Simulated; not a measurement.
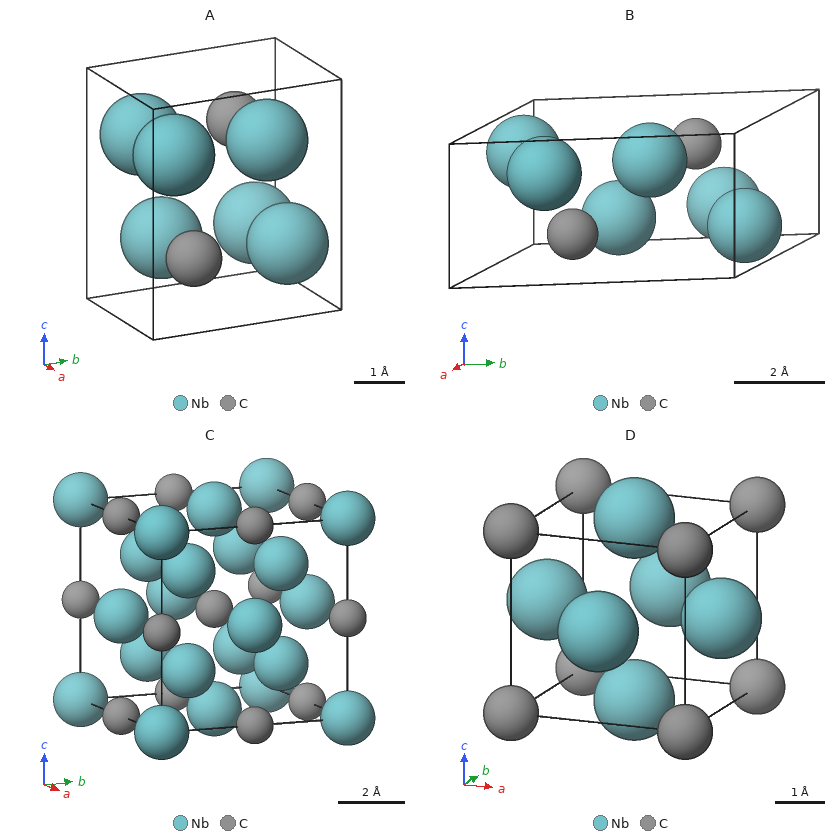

Four structures of Nb3C, each relaxed to rest (conventional cells in solid outline, small ones repeated, each panel with its own scale). Method: DFT PBE, scalar-relativistic, plane waves, PAW, without spin polarisation.

Give the type and space group of each panel.

A: 8 atoms a cell on a primitive hexagonal lattice, P6_3/mmc; B: 8 atoms a cell on a primitive hexagonal lattice, P6_3/m; C: D0₃ (BiF₃ or Fe₃Al type), Fm-3m; D: Cu₃Au (L1₂) type, Pm-3m.

Rank them by energy, lowest first.

B, then D (+694 meV/atom), A (+737 meV/atom) and C (+944 meV/atom), energies at zero smearing.

Collect the results in a table.

| panel | structure | E − E(lowest) (meV/atom) | volume (Å³/atom) | gap (eV) |
| --- | --- | --- | --- | --- |
| B | P6_3/m | 0 | 15.2 | metal |
| D | Pm-3m | 694 | 14.6 | metal |
| A | P6_3/mmc | 737 | 14.7 | metal |
| C | Fm-3m | 944 | 14.9 | metal |

Some of these may be structure types tried for this composition rather than known phases, and the most stable form need not be among them. Gaps are taken on the k-mesh, the band path or extra points of each run.

Wall-clock times: PBE cell relaxation (2 runs, 4 atoms), 22 to 33 s each; PBE single point (2 runs, 8 atoms), 2.6 to 3 min each. They ran on one thread of Arm Neoverse V1 or Intel Xeon Platinum 8488C (Sapphire Rapids). Each time covers all that its run computed. The hosts were shared, so the times are rough. The program was a development build.
